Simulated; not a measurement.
# Nudged elastic band, with input and output: Al$_{32}$H (part 3 of 3)

The same run, continued: Al$_{32}$H (defect cell, 33 atoms in the cell); DFT PBE, scalar-relativistic, plane waves, PAW, PAW set soft_1, no spin polarisation; cutoff 420 eV, 2×2×2 k-mesh, Gaussian smearing of 0.05 eV. One setting was made poor on purpose. It belongs to a series of runs on one base structure; here: band between the two ends.

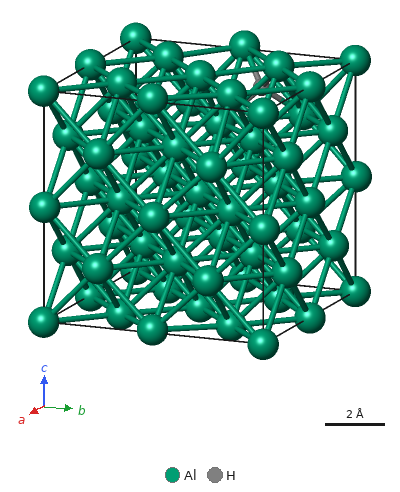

**Figure 1.** The starting structure (ball-and-stick view of the cell of the calculation, seen slightly off an axis). An atom can appear more than once, as a periodic image.

### The last band as extended XYZ (Å, eV, eV/Å)
```
33
Lattice="8.1000 0.0000 0.0000 0.0000 8.1000 0.0000 0.0000 0.0000 8.1000" Properties=species:S:1:pos:R:3:forces:R:3 image=0 energy=-17215.21868
Al    4.0787    0.0288   -0.0034    0.0071   0.0070  -0.0043
Al    6.0401    1.9898   -0.0026   -0.0039  -0.0032  -0.0067
Al    6.0608    0.0104    2.0355   -0.0039   0.0040   0.0075
Al    0.0105   -0.0055   -0.0102    0.0091   0.0058  -0.0121
Al    2.0129    2.0272   -0.0105   -0.0076  -0.0087  -0.0083
Al    4.0446    4.0607   -0.0102    0.0062   0.0081  -0.0117
Al    6.0772    6.0627   -0.0103   -0.0088  -0.0075  -0.0086
Al    2.0205    0.0293    2.0544   -0.0051   0.0081   0.0067
Al    4.0604    2.0106    2.0355    0.0044  -0.0031   0.0073
Al    6.0395    4.0533    2.0564   -0.0020   0.0002   0.0094
Al    4.0601    0.0101    4.0381    0.0074   0.0069  -0.0095
Al    6.0612    2.0110    4.0382   -0.0003   0.0004  -0.0037
Al    6.0407    0.0301    6.0769   -0.0009   0.0089   0.0050
Al   -0.0789    3.9717    0.0807    0.0091   0.0082  -0.0128
Al    2.0977    6.1469    0.0764   -0.0027  -0.0015  -0.0077
Al    0.0031    1.9892    2.0563    0.0009  -0.0014   0.0094
Al    2.0133    4.0605    2.0197   -0.0092   0.0063   0.0088
Al    4.0793    6.0703    2.0545    0.0083  -0.0048   0.0068
Al    0.0034    0.0300    4.0181    0.0004   0.0099  -0.0054
Al    2.0210    1.9904    4.0180   -0.0065  -0.0039  -0.0082
Al    4.0800    4.0536    4.0179    0.0101  -0.0003  -0.0055
Al    6.0407    6.0708    4.0180   -0.0045  -0.0061  -0.0082
Al    2.0136   -0.0055    6.0835   -0.0135   0.0063   0.0145
Al    4.0801    1.9903    6.0769    0.0092  -0.0004   0.0050
Al    6.0777    4.0627    6.0859   -0.0069  -0.0025   0.0021
Al    0.0102    6.0631    2.0197    0.0071  -0.0090   0.0088
Al    0.0121    4.0623    4.0537   -0.0008  -0.0014  -0.0064
Al    2.0138    6.0635    4.0531   -0.0112  -0.0108  -0.0080
Al    0.0125    2.0276    6.0859   -0.0020  -0.0067   0.0020
Al    2.1005    3.9733    5.9957   -0.0058   0.0069   0.0094
Al    4.0446    6.0634    6.0835    0.0068  -0.0129   0.0143
Al   -0.0772    6.1496    5.9958    0.0077  -0.0044   0.0093
H     1.0084    5.0582    7.0865    0.0019   0.0020   0.0004
33
Lattice="8.1000 0.0000 0.0000 0.0000 8.1000 0.0000 0.0000 0.0000 8.1000" Properties=species:S:1:pos:R:3:forces:R:3 image=1 energy=-17215.05480
Al    4.0697    0.0226    0.0083   -0.0226   0.0079   0.0082
Al    6.0389    2.0027    0.0146   -0.0255  -0.0369   0.0310
Al    6.0671    0.0100    2.0175   -0.0045   0.0049  -0.0131
Al    0.0054   -0.0065    0.0104   -0.0062  -0.0226   0.0251
Al    2.0208    2.0103    0.0132   -0.0483   0.0202  -0.0291
Al    4.0434    4.0589    0.0016   -0.0002   0.0047   0.0067
Al    6.0712    6.0685    0.0084    0.0027  -0.0319   0.0218
Al    2.0137    0.0219    2.0347   -0.0141   0.0064  -0.0370
Al    4.0613    2.0220    2.0239   -0.0205  -0.0309  -0.0370
Al    6.0199    4.0578    2.0689    0.0015   0.0094  -0.0117
Al    4.0559    0.0102    4.0564    0.0050   0.0049   0.0132
Al    6.0620    2.0222    4.0504    0.0207  -0.0313   0.0369
Al    6.0529    0.0233    6.0656    0.0243   0.0070  -0.0081
Al   -0.1582    3.9938    0.1759    0.0148  -0.0580  -0.0010
Al    2.0467    6.1020    0.0376   -0.0243  -0.0538  -0.0088
Al    0.0002    1.9997    2.0507   -0.0131  -0.0421   0.0092
Al    2.0126    4.0605    2.0139   -0.0088   0.0085  -0.0070
Al    4.0721    6.0730    2.0371   -0.0115  -0.0180  -0.0221
Al    0.0099    0.0223    4.0391    0.0132   0.0058   0.0381
Al    2.0236    2.0001    4.0239    0.0121  -0.0425  -0.0096
Al    4.1029    4.0579    4.0057   -0.0003   0.0093   0.0114
Al    6.0505    6.0733    4.0364    0.0128  -0.0180   0.0231
Al    2.0183   -0.0065    6.0635    0.0049  -0.0226  -0.0251
Al    4.0840    2.0030    6.0596    0.0264  -0.0373  -0.0311
Al    6.0799    4.0591    6.0728    0.0002   0.0043  -0.0073
Al    0.0062    6.0707    2.0211   -0.0021  -0.0297  -0.0054
Al    0.0113    4.0608    4.0600    0.0073   0.0080   0.0072
Al    2.0175    6.0707    4.0528    0.0010  -0.0299   0.0060
Al    0.0032    2.0105    6.0613    0.0467   0.0198   0.0286
Al    2.1814    3.9945    5.8994   -0.0147  -0.0588  -0.0002
Al    4.0519    6.0686    6.0657   -0.0020  -0.0319  -0.0218
Al   -0.0238    6.1030    6.0359    0.0245  -0.0550   0.0093
H     1.0101    4.5691    7.0865    0.0004   0.5304  -0.0004
33
Lattice="8.1000 0.0000 0.0000 0.0000 8.1000 0.0000 0.0000 0.0000 8.1000" Properties=species:S:1:pos:R:3:forces:R:3 image=2 energy=-17214.86958
Al    4.0631   -0.0031    0.0145   -0.0370  -0.0015  -0.0042
Al    6.0551    2.0175    0.0178   -0.0087   0.0035   0.0245
Al    6.0717   -0.0045    2.0115    0.0038  -0.0015   0.0000
Al    0.0023   -0.0016    0.0180   -0.0171  -0.0014   0.0196
Al    2.0356    1.9985    0.0308   -0.0307   0.0276  -0.0261
Al    4.0395    4.0464    0.0056   -0.0074   0.0001  -0.0017
Al    6.0564    6.0833    0.0181   -0.0098  -0.0013   0.0230
Al    2.0151   -0.0028    2.0280   -0.0092   0.0001  -0.0352
Al    4.0646    2.0247    2.0274   -0.0219  -0.0057  -0.0166
Al    6.0110    4.0465    2.0787    0.0037  -0.0005   0.0009
Al    4.0525   -0.0044    4.0627   -0.0034  -0.0015   0.0000
Al    6.0598    2.0248    4.0472    0.0221  -0.0061   0.0165
Al    6.0609   -0.0027    6.0596    0.0383  -0.0021   0.0044
Al   -0.1898    4.0467    0.2125   -0.0240   0.0028   0.0310
Al    2.0360    6.1008    0.0295   -0.0301  -0.0276  -0.0243
Al    0.0003    2.0130    2.0374   -0.0218  -0.0014   0.0103
Al    2.0151    4.0463    2.0111   -0.0025  -0.0011  -0.0021
Al    4.0651    6.0786    2.0275   -0.0207   0.0069  -0.0164
Al    0.0095   -0.0025    4.0462    0.0086  -0.0001   0.0360
Al    2.0245    2.0134    4.0374    0.0209  -0.0017  -0.0105
Al    4.1130    4.0466    3.9960   -0.0028  -0.0006  -0.0009
Al    6.0588    6.0788    4.0465    0.0217   0.0068   0.0171
Al    2.0224   -0.0016    6.0563    0.0161  -0.0013  -0.0196
Al    4.0690    2.0177    6.0567    0.0094   0.0032  -0.0247
Al    6.0850    4.0466    6.0690    0.0073  -0.0003   0.0012
Al   -0.0007    6.0876    2.0344   -0.0222   0.0029   0.0143
Al    0.0098    4.0466    4.0632    0.0013  -0.0016   0.0024
Al    2.0254    6.0876    4.0398    0.0214   0.0026  -0.0138
Al   -0.0107    1.9988    6.0440    0.0297   0.0276   0.0257
Al    2.2142    4.0472    5.8629    0.0244   0.0022  -0.0317
Al    4.0680    6.0835    6.0562    0.0103  -0.0014  -0.0230
Al   -0.0119    6.1015    6.0444    0.0305  -0.0288   0.0248
H     1.0109    4.0504    7.0866   -0.0003   0.0012  -0.0010
33
Lattice="8.1000 0.0000 0.0000 0.0000 8.1000 0.0000 0.0000 0.0000 8.1000" Properties=species:S:1:pos:R:3:forces:R:3 image=3 energy=-17215.05655
Al    4.0691   -0.0266    0.0183   -0.0223  -0.0050  -0.0043
Al    6.0726    2.0302    0.0155    0.0035   0.0270   0.0123
Al    6.0700   -0.0141    2.0103   -0.0071   0.0034   0.0022
Al    0.0090    0.0049    0.0173   -0.0053   0.0243   0.0126
Al    2.0445    1.9967    0.0444   -0.0229   0.0484  -0.0180
Al    4.0431    4.0359    0.0070   -0.0014   0.0033  -0.0031
Al    6.0423    6.0963    0.0212   -0.0270   0.0334   0.0184
Al    2.0135   -0.0256    2.0300   -0.0131  -0.0022  -0.0292
Al    4.0732    2.0254    2.0321   -0.0120   0.0057  -0.0132
Al    6.0197    4.0361    2.0650    0.0019  -0.0021  -0.0060
Al    4.0555   -0.0140    4.0643    0.0074   0.0034  -0.0021
Al    6.0524    2.0256    4.0427    0.0122   0.0054   0.0132
Al    6.0561   -0.0262    6.0563    0.0233  -0.0055   0.0044
Al   -0.1521    4.0998    0.1801    0.0114   0.0678  -0.0022
Al    2.0192    6.0879    0.0175   -0.0478  -0.0211  -0.0357
Al    0.0093    2.0256    2.0206   -0.0024   0.0235  -0.0037
Al    2.0119    4.0338    2.0115   -0.0076  -0.0005  -0.0020
Al    4.0619    6.0796    2.0176   -0.0203   0.0245  -0.0252
Al    0.0122   -0.0255    4.0445    0.0127  -0.0024   0.0297
Al    2.0165    2.0258    4.0543    0.0018   0.0233   0.0035
Al    4.1056    4.0361    4.0099   -0.0012  -0.0022   0.0059
Al    6.0634    6.0798    4.0568    0.0209   0.0243   0.0256
Al    2.0168    0.0049    6.0573    0.0046   0.0243  -0.0126
Al    4.0528    2.0304    6.0593   -0.0030   0.0268  -0.0125
Al    6.0825    4.0360    6.0679    0.0013   0.0029   0.0027
Al    0.0022    6.1023    2.0437   -0.0127   0.0383   0.0218
Al    0.0140    4.0340    4.0631    0.0066  -0.0009   0.0021
Al    2.0235    6.1023    4.0309    0.0121   0.0381  -0.0214
Al   -0.0186    1.9969    6.0306    0.0222   0.0484   0.0177
Al    2.1775    4.1001    5.8952   -0.0113   0.0672   0.0013
Al    4.0832    6.0964    6.0535    0.0273   0.0333  -0.0184
Al    0.0061    6.0884    6.0569    0.0481  -0.0220   0.0361
H     1.0122    3.5307    7.0871    0.0001  -0.5331  -0.0002
33
Lattice="8.1000 0.0000 0.0000 0.0000 8.1000 0.0000 0.0000 0.0000 8.1000" Properties=species:S:1:pos:R:3:forces:R:3 image=4 energy=-17215.22392
Al    4.0836   -0.0336    0.0243   -0.0146   0.0146  -0.0061
Al    6.0785    2.0425    0.0135    0.0114  -0.0073  -0.0040
Al    6.0641   -0.0126    2.0116    0.0182   0.0182  -0.0067
Al    0.0192    0.0016    0.0135   -0.0073   0.0117  -0.0041
Al    2.0900    1.9600    0.0983    0.0086  -0.0086  -0.0047
Al    4.0484    4.0308    0.0135   -0.0117   0.0073  -0.0041
Al    6.0428    6.1072    0.0241    0.0150  -0.0150  -0.0056
Al    2.0171   -0.0385    2.0387    0.0046   0.0119  -0.0040
Al    4.0885    2.0329    2.0387   -0.0119  -0.0046  -0.0040
Al    6.0380    4.0404    2.0388    0.0121   0.0049  -0.0044
Al    4.0626   -0.0126    4.0634   -0.0182   0.0182   0.0069
Al    6.0380    2.0330    4.0362    0.0121  -0.0048   0.0043
Al    6.0429   -0.0337    6.0508    0.0148   0.0149   0.0058
Al   -0.0635    4.1135    0.0984   -0.0067   0.0067  -0.0064
Al    2.0075    6.0715    0.0135    0.0073  -0.0114  -0.0040
Al    0.0174    2.0408    2.0108   -0.0108  -0.0107  -0.0034
Al    2.0092    4.0326    2.0108    0.0107   0.0108  -0.0034
Al    4.0626    6.0859    2.0116   -0.0182  -0.0182  -0.0067
Al    0.0095   -0.0385    4.0363   -0.0047   0.0119   0.0042
Al    2.0093    2.0407    4.0643    0.0106  -0.0106   0.0033
Al    4.0885    4.0405    4.0363   -0.0119   0.0047   0.0042
Al    6.0641    6.0859    4.0635    0.0182  -0.0182   0.0067
Al    2.0075    0.0017    6.0615    0.0072   0.0115   0.0042
Al    4.0483    2.0425    6.0615   -0.0115  -0.0072   0.0042
Al    6.0784    4.0308    6.0615    0.0115   0.0073   0.0038
Al    0.0096    6.1120    2.0388   -0.0049  -0.0121  -0.0044
Al    0.0175    4.0325    4.0642   -0.0109   0.0109   0.0036
Al    2.0170    6.1120    4.0362    0.0048  -0.0121   0.0043
Al   -0.0636    1.9599    5.9767   -0.0075  -0.0077   0.0055
Al    2.0901    4.1136    5.9767    0.0077   0.0075   0.0055
Al    4.0837    6.1071    6.0508   -0.0149  -0.0148   0.0058
Al    0.0192    6.0716    6.0615   -0.0073  -0.0115   0.0038
H     1.0141    3.0359    7.0875   -0.0020   0.0020   0.0000
```

### Key numbers

| quantity | value |
| --- | --- |
| outcome | converged |
| highest image above the start | 0.349 eV |
| highest image above the end | 0.354 eV |
| electrons treated | 97 |
| wall time | 9.5 min (CPU time 14 min) |
| peak memory | 1.6 GiB |

A deliberately poor setting: long steps. Whether the highest image is a saddle point, and of what order, was not checked.

Hardware used: 2 threads of Arm Neoverse V1. The host was shared with other jobs. The program was a development build.
